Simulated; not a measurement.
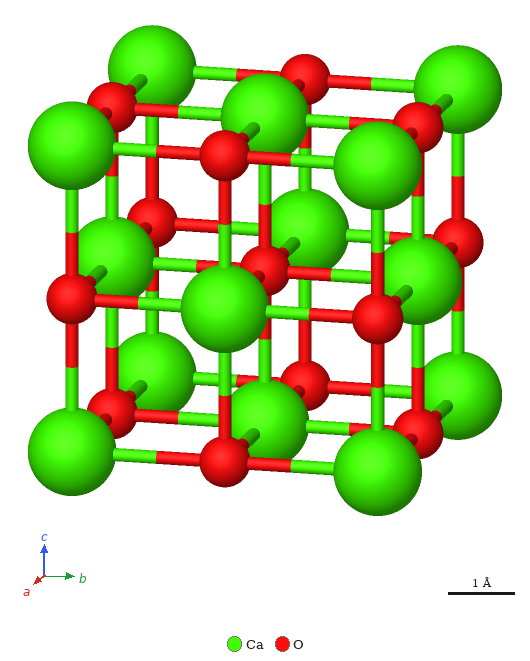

Phonons of solid CaO (a generated structure), at the zone centre. Style: ball-and-stick. Shown: the conventional cell (4 times the calculation's cell), slightly off an axis. Lengths and directions refer to the drawn axes.

Level of theory: DFT PBE, scalar-relativistic, plane waves, PAW. Set-up: plane-wave cutoff 420 eV; k-point mesh 8 × 8 × 8; occupations fixed; no spin polarisation.

Frequencies are those without the non-analytic (LO–TO) term.

Q: List the optical modes.

A: The calculation's cell holds 2 atoms, so there are 3 optical modes, in 1 level. The optical modes span T₁u. No level is unstable.

| level | symmetry | frequency (cm⁻¹) | activity |
| --- | --- | --- | --- |
| 1 | T₁u | 255 | infrared-active |

The modes drawn as arrows (one member of each degenerate set):

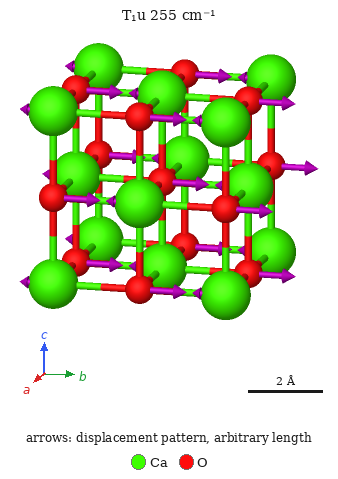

Time and hardware: the PBE phonon run behind this took 1.9 min (wall time) on one thread of Arm Neoverse V2, with a peak memory of 0.7 GiB. The host was shared, and the program was a development build.
